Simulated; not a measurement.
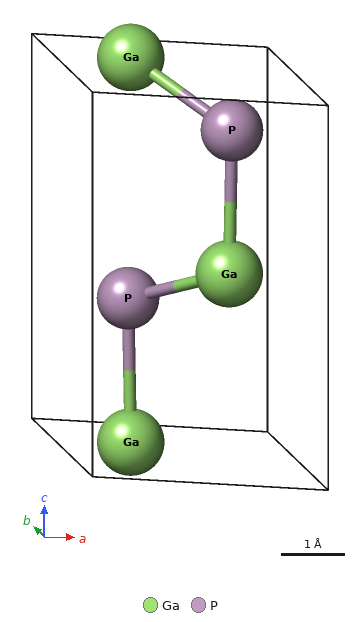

Figure 1. The structure (ball-and-stick view of the cell of the calculation, seen slightly off an axis). Near neighbours in the crystal (not all of them lie inside the picture): Ga has 4 P at 2.34 to 2.38 Å; P has 4 Ga at 2.34 to 2.38 Å.

## GaP: band-structure calculation

The run: band-structure calculation of GaP (P2₁, 4 atoms in the cell). Method and program: DFT, r2SCAN, plane waves, PAW, no spin polarisation.

The structure was built on a prototype by a generator. The geometry comes from this level: r2SCAN (a point of a series of strains). It belongs to a series of runs on one base structure; here: shear_xy strain +5.8%.

**Output**
```
scf.n_extra_bands = 5 over 18 filled bands (N_el = 36.0): the run solves 23 bands
Engine: dft, aarch64-unknown-linux-gnu
Pseudopotentials: kind: paw
Pseudopotential: Ga, paw, valence charge 13, recommended cutoff 500 eV (meta_gga), Ga.paw
Pseudopotential: P, paw, valence charge 5, recommended cutoff 500 eV (meta_gga), P.paw
Functional definition: r2SCAN
  parameter k0 = 0.174
  parameter k1 = 0.065
  parameter a1 = 4.9479
  exchange = r2scan_x(k0 = k0, k1 = k1, a1 = a1)
  correlation = r2scan_c
Crystal: 4 atoms, lattice volume = 80.945 Å³
Basis set: ecut = 500 eV, 2053 PW (Γ), exchange–correlation on 120×120×192 points (64 copies of the dense FFT grid, shifted against one another)
Bands: 23, of which v1, the nominal top of the filled ones, is band 18 counted from 1 (17 counted from 0)
Symmetry: 2 space group operations
Space group: P21 (ITA 4), of the structure as read, at distance tolerance 4.3e-5 Å
k-points: 222 of 576 (time reversal used)
Non-local potential: Ga, projectors of the file, l = 0: 2, l = 1: 2, l = 2: 3, l = 3: 1
Non-local potential: P, projectors of the file, l = 0: 2, l = 1: 2, l = 2: 2
PAW form: soft (Blöchl's): semilocal exchange-correlation on the pseudo side does not see the compensation charge
PAW frozen core: Ga, regenerated for the run's functional (the file was generated under x = pbe(κ = 0.804, μ = 0.2195149727645171), c = pbe(β = 0.06672455060314922))
PAW frozen core: P, regenerated for the run's functional (the file was generated under x = pbe(κ = 0.804, μ = 0.2195149727645171), c = pbe(β = 0.06672455060314922))
PAW one-centre angular grid: Ga, 590 points (default); XC on 160 Gauss nodes
PAW one-centre angular grid: P, 302 points (default); XC on 160 Gauss nodes
Initial density: superposition of atomic densities (neutral atoms: chi_scale 0, normalization atom), corrected by the library's trained network
Initial wavefunctions: pseudopotential atomic-orbital guess
Functional: x = r2scan, c = r2scan; τ floored in thin density (d = 2e-4 eV/Å³)
SCF iter   1: F=—  HF=-9100.862531 eV  |F-HF|=—  |Δ(HF+E_count)|=         —  Δρ=8.84e-3  dr2=3.71e-2  dr2_τ=1.48e-2  ethr=1.77e-3  ⟨swp⟩=5.0  Hψ=21307  notcnv=0  defer=653
preconditioner: auto → Resta (q_TF=auto, 2.384 Å⁻¹)  ε∞=3.7  [insulator: Δε(μ)=1.104 eV  Ē_g=15.125 eV  n_scr=22 (ndim 8)  ℏωp=24.8 eV  f_vac=0.021  ε∞_Penn≈3.7]
SCF iter   2: F=—  HF=-9100.881184 eV  |F-HF|=—  |Δ(HF+E_count)|=   1.87e-2  Δρ=2.16e-3  dr2=2.15e-3  dr2_τ=1.88e-4  ethr=1.03e-4  ⟨swp⟩=2.8  Hψ=11577  notcnv=0  defer=665
SCF iter   3: F=—  HF=-9100.880092 eV  |F-HF|=—  |Δ(HF+E_count)|=   1.09e-3  Δρ=1.98e-3  dr2=1.31e-3  dr2_τ=2.28e-5  ethr=5.96e-6  ⟨swp⟩=2.4  Hψ=9430  notcnv=0  defer=666
SCF iter   4: F=—  HF=-9100.880238 eV  |F-HF|=—  |Δ(HF+E_count)|=   1.46e-4  Δρ=2.83e-4  dr2=3.84e-5  dr2_τ=1.54e-6  ethr=3.65e-6  ⟨swp⟩=2.0  Hψ=5331  notcnv=0  defer=665
SCF iter   5: F=—  HF=-9100.880253 eV  |F-HF|=—  |Δ(HF+E_count)|=   1.49e-5  Δρ=5.50e-5  dr2=2.01e-6  dr2_τ=2.09e-7  ethr=1.07e-7  ⟨swp⟩=2.0  Hψ=6392  notcnv=0  defer=654
SCF iter   6: F=-9100.880255 eV  HF=-9100.880255 eV  |F-HF|=8.89e-10  |Δ(HF+E_count)|=   2.14e-6  Δρ=7.18e-6  dr2=6.43e-8  dr2_τ=1.14e-9  ethr=2.78e-10  ⟨swp⟩=16.0  Hψ=49608  notcnv=0
SCF 1 converged in 6 iterations: F = -9100.880255 eV  dr2 = 6.43e-8
  greatest PAW one-centre occupation: 0.993 electrons in one spin orbital (limit 2), on the Ga atom at site 0 (counted from 0), in its partial waves of l = 2
NSCF: frozen V_eff on 6 k-points
SCF converged after 6 iterations
Free energy (F): -9100.880255 eV
Harris-Foulkes:  -9100.880255 eV  (|F-HF|=8.89e-10)
Internal energy: -9100.880255 eV  (E = F + TS)
E sigma→0 (E₀):  -9100.880255 eV
Fermi energy:    7.206722 eV
--- Per-component energies (eV) ---
  E_band       = -135.164070
  E_kinetic    = 370.984225
  E_local      = -4409.415414  (includes V_loc(G=0)·N_el)
  E_nonlocal   = 921.003518
  E_hartree    = 2043.040932
  E_xc         = -241.931057
  E_vxc        = -249.585721  (∫ρ·V_xc dr)
  E_paw        = -5159.784188  (= ΣΔE_a)
  E_vpaw       = -866.259801  (= ΣTr[D̂ρ^β])
  E_aug_tail   = -0.000089  (compensation charges beyond the density's cutoff)
  E_vtau       = 12.016330  (kinetic-family band-sum trace: ∫τ·v_τ [+ j·A + Jᵃ·Aᵃ] dr)
  E_ewald      = -2623.290359
  E_core_change = -1.487824  (= ΣΔE_core)
  E_smearing   = -0.000000  (= −TS)
  E_closure    = -0.000000  (closes the sum)
  Σ components = -9100.880255   (vs F -9100.880255, Δ=0.00e0)
--- Forces (eV/Å), atoms counted from 1 ---
  atom   1  Ga     0.00142020    -0.00014872    -0.00009528
  atom   2  Ga    -0.00142020     0.00014872    -0.00009528
  atom   3  P     -0.00054661    -0.00023309     0.00004154
  atom   4  P      0.00054661     0.00023309     0.00004154
  max |Σ_I F_I| component: 1.07e-4 eV/Å
--- Stress (GPa, compression-positive) ---
       -0.061350      -3.389689       0.000000
       -3.389689       0.304154       0.000000
        0.000000       0.000000      -0.083320
  P = ⅓ Tr σ = 0.0532 GPa (0.532 kbar)
--- Band table (eV; the first three rows and the last of 222) ---
  k-point 0: bands = ["-8.1867", "-8.0934", "-8.0892", "-8.0837", "-8.0726", "-8.0679", "-7.9939", "-7.9871", "-7.9733", "-7.9668", "-6.1294", "-3.9879", "0.0301", "5.4644", "5.9622", "6.8054", "6.8193", "7.2067", "8.6670", "9.3201", "10.7720", "11.2366", "11.3107"]
  k-point 1: bands = ["-8.1743", "-8.1087", "-8.0873", "-8.0819", "-8.0758", "-8.0707", "-7.9904", "-7.9836", "-7.9758", "-7.9692", "-5.9188", "-4.4931", "0.9217", "5.1765", "5.6302", "6.1170", "6.5646", "6.9820", "8.8733", "10.1013", "11.0130", "11.4396", "11.6096"]
  k-point 2: bands = ["-8.1430", "-8.1430", "-8.0821", "-8.0821", "-8.0768", "-8.0768", "-7.9826", "-7.9826", "-7.9759", "-7.9759", "-5.3225", "-5.3225", "2.8744", "2.8744", "6.0499", "6.0499", "6.5128", "6.5128", "9.4650", "9.4650", "11.6233", "11.6233", "11.9866"]
  k-point 221: bands = ["-8.2066", "-8.2066", "-8.0539", "-8.0539", "-8.0428", "-8.0428", "-7.9978", "-7.9978", "-7.9609", "-7.9609", "-3.4243", "-3.4243", "0.1850", "0.1850", "4.4950", "4.4950", "4.7486", "4.7486", "8.7289", "8.7289", "10.3247", "10.3247", "14.1323"]
```

**File bands.tsv**
```
# k_distance	band_0	band_1	band_2	band_3	band_4	band_5	band_6	band_7	band_8	band_9	band_10	band_11	band_12	band_13	band_14	band_15	band_16	band_17	band_18	band_19	band_20	band_21	band_22
# fermi_ev = 7.206722
# lock_threshold_ev = 1e-6
# [0, 0, 0] at k_distance = 0.000000
# [0.5, 0, 0] at k_distance = 0.921331
# [0.3333333333, 0.3333333333, 0] at k_distance = 1.480663
# [0, 0, 0.5] at k_distance = 2.654365
# [0.5, 0, 0.5] at k_distance = 3.575696
# [0.3333333333, 0.3333333333, 0.5] at k_distance = 4.135028
# levels_relative_to = fermi_ev
# free_energy_ev = -9100.880255
# largest_residual_norms_ev = 5.023e-4 5.303e-4 1.246e-3 1.140e-3 2.787e-4 2.810e-4 1.085e-3 2.216e-4 2.272e-4 2.617e-4 2.028e-3 2.079e-3 2.056e-3 2.118e-3 1.785e-3 1.883e-3 1.810e-3 2.095e-3 2.544e-3 2.000e-3 1.763e-3 2.189e-3 2.832e-3
0.000000	-15.393398	-15.300158	-15.295889	-15.290432	-15.279371	-15.274587	-15.200632	-15.193842	-15.180019	-15.173499	-13.336138	-11.194618	-7.176646	-1.742356	-1.244531	-0.401304	-0.387464	0.000000	1.460304	2.113399	3.565300	4.029919	4.103936
0.921331	-15.425883	-15.387259	-15.276470	-15.267737	-15.239548	-15.229052	-15.208367	-15.195516	-15.184689	-15.168647	-11.372218	-10.357407	-7.326399	-6.122018	-4.584337	-2.861975	-2.698343	-1.132199	2.041757	3.537167	4.089554	5.052084	5.928432
1.480663	-15.411922	-15.405864	-15.276871	-15.249783	-15.244237	-15.239647	-15.204356	-15.196087	-15.186774	-15.172725	-10.552158	-10.459210	-6.551267	-6.428382	-5.048430	-3.452118	-3.411912	-3.177684	2.224819	5.094695	5.226381	6.748708	7.064445
2.654365	-15.349677	-15.349677	-15.288807	-15.288807	-15.283490	-15.283490	-15.189317	-15.189317	-15.182608	-15.182608	-12.529247	-12.529247	-4.332307	-4.332307	-1.156827	-1.156827	-0.693915	-0.693915	2.258292	2.258292	4.416538	4.416538	4.779891
3.575696	-15.406270	-15.406270	-15.258391	-15.258391	-15.251785	-15.251785	-15.194616	-15.194616	-15.178849	-15.178849	-10.879248	-10.879248	-7.211380	-7.211380	-2.491361	-2.491361	-2.047592	-2.047592	1.951769	1.951769	3.287902	3.287902	7.399333
4.135028	-15.405883	-15.405883	-15.256257	-15.256257	-15.250694	-15.250694	-15.197364	-15.197364	-15.182598	-15.182598	-10.421999	-10.421999	-7.080985	-7.080985	-4.298911	-4.298911	-2.028467	-2.028467	2.610389	2.610389	4.915124	4.915124	6.486934
```

**File rho_z.tsv**
```
# z_ang	rho[e/angstrom^3]
# format = dft-planar-average/11
# lattice	3.842114148	0.111421310	0.000000000
# lattice	-1.824563389	3.271657801	0.000000000
# lattice	0.000000000	0.000000000	6.336987179
# sites	4
# site	31	0.067183555	2.217225131	0.004268782
# site	31	1.950367204	1.165853981	3.172762372
# site	15	0.021370509	2.220700717	2.372101410
# site	15	1.996180251	1.162378395	5.540595000
0.000000	1.513080e0
0.132021	1.283741e0
0.264041	8.324979e-1
0.396062	4.626582e-1
0.528082	2.641617e-1
0.660103	1.750607e-1
0.792123	1.339114e-1
0.924144	1.148355e-1
1.056165	1.089541e-1
1.188185	1.124963e-1
1.320206	1.237729e-1
1.452226	1.421844e-1
1.584247	1.661857e-1
1.716267	1.923550e-1
1.848288	2.163893e-1
1.980308	2.369750e-1
2.112329	2.577722e-1
2.244350	2.848743e-1
2.376370	3.222226e-1
2.508391	3.735688e-1
2.640411	4.566649e-1
2.772432	6.250115e-1
2.904452	9.413621e-1
3.036473	1.333214e0
3.168494	1.513080e0
3.300514	1.283741e0
3.432535	8.324979e-1
3.564555	4.626582e-1
3.696576	2.641617e-1
3.828596	1.750607e-1
3.960617	1.339114e-1
4.092638	1.148355e-1
4.224658	1.089541e-1
4.356679	1.124963e-1
4.488699	1.237729e-1
4.620720	1.421844e-1
4.752740	1.661857e-1
4.884761	1.923550e-1
5.016782	2.163893e-1
5.148802	2.369750e-1
5.280823	2.577722e-1
5.412843	2.848743e-1
5.544864	3.222226e-1
5.676884	3.735688e-1
5.808905	4.566649e-1
5.940925	6.250115e-1
6.072946	9.413621e-1
6.204967	1.333214e0
```

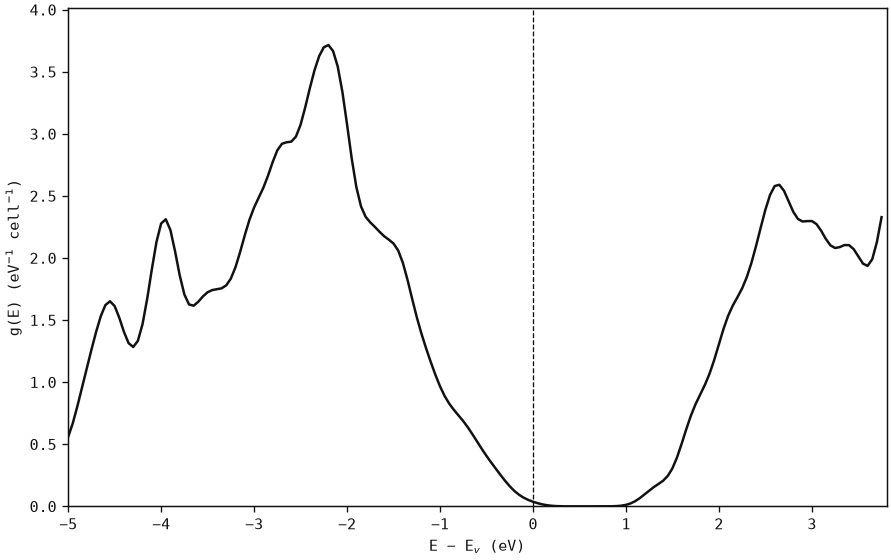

Figure 2. Density of states (the curve is built from the levels of the k mesh with Gaussians 0.3 eV wide, which also blur the band edges), with energies from the valence-band top. There is a gap of 1.17 eV on the k-point mesh. Small ripples come from the finite k-point mesh.

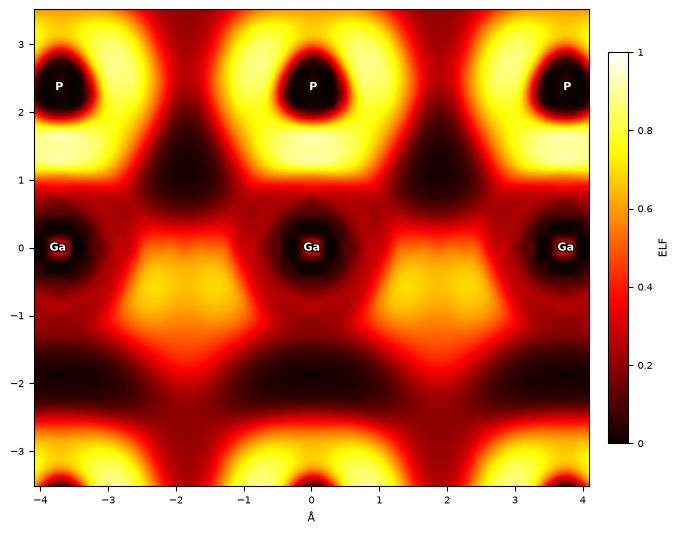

Figure 3. Electron localisation function on the (001) plane of the conventional cell. The section cuts through Ga and P sites. Ga–P (2.37 Å): the ELF is about 0.80 at the midpoint. In a PAW calculation such maps are meaningful between the atoms, not at the nuclei.

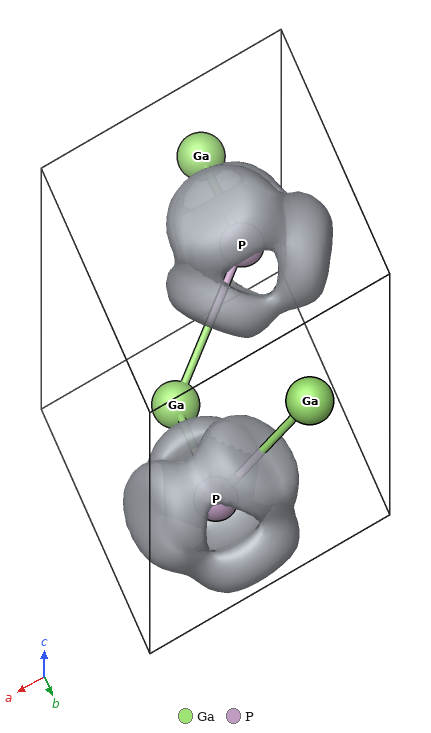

Figure 4. Isosurface of the electron localisation function at 0.75 (grey), seen at an oblique angle. Core shells and regions of very low density are left out. Sticks mark near contacts. The outline is the cell set on symmetry axes. Profiles from the grid: Ga–P (2.34 Å): the ELF is about 0.80 at the midpoint.

This output came from the following input.

**Input**
```yaml
crystal:
  lattice:
    - [3.8421141482, 0.1114213103, 0.0]
    - [-1.8245633889, 3.2716578014, 0.0]
    - [0.0, 0.0, 6.3369871792]
  atoms:
    - { symbol: Ga, position: [0.3339186715, 0.6663348087, 0.0006736296] }
    - { symbol: Ga, position: [0.6660813285, 0.3336651913, 0.5006736296] }
    - { symbol: P, position: [0.3226809875, 0.6677798569, 0.3743263704] }
    - { symbol: P, position: [0.6773190125, 0.3322201431, 0.8743263704] }
kpoints:
  mp_grid: { grid: [12, 12, 4] }
  band_path:
    path:
      - [0.0, 0.0, 0.0]
      - [0.5, 0.0, 0.0]
      - [0.3333333333, 0.3333333333, 0.0]
      - [0.0, 0.0, 0.5]
      - [0.5, 0.0, 0.5]
      - [0.3333333333, 0.3333333333, 0.5]
    npoints: 1
hamiltonian:
  xc: r2scan
scf:
  occupations: { method: fixed }
  n_extra_bands: 5
output:
  forces: true
  stress: true
  eigenvalues: true
  write_density: true
  write_potential: true
  elf: true
  volumetric_format: npy
```

Command:
```bash
dft run input.yaml --threads 4 --pin off --max-ram 3686MiB --backend cpu --events-out ev --progress --plain --runs-dir out
```

**Summary**

- outcome: converged
- space group (tolerance 0.01 Å): P2₁ (4)
- electrons treated: 36
- free energy: −9100.8803 eV
- Fermi energy: 7.207 eV
- gap on the k-point mesh: 1.17 eV
- pressure: 0.05 GPa
- largest force (length of the vector): 0.001 eV/Å
- hardware: 4 threads of an Arm (aarch64) CPU, shared host
- wall time: 34 s (CPU time 2.2 min)
- peak memory: 0.81 GiB
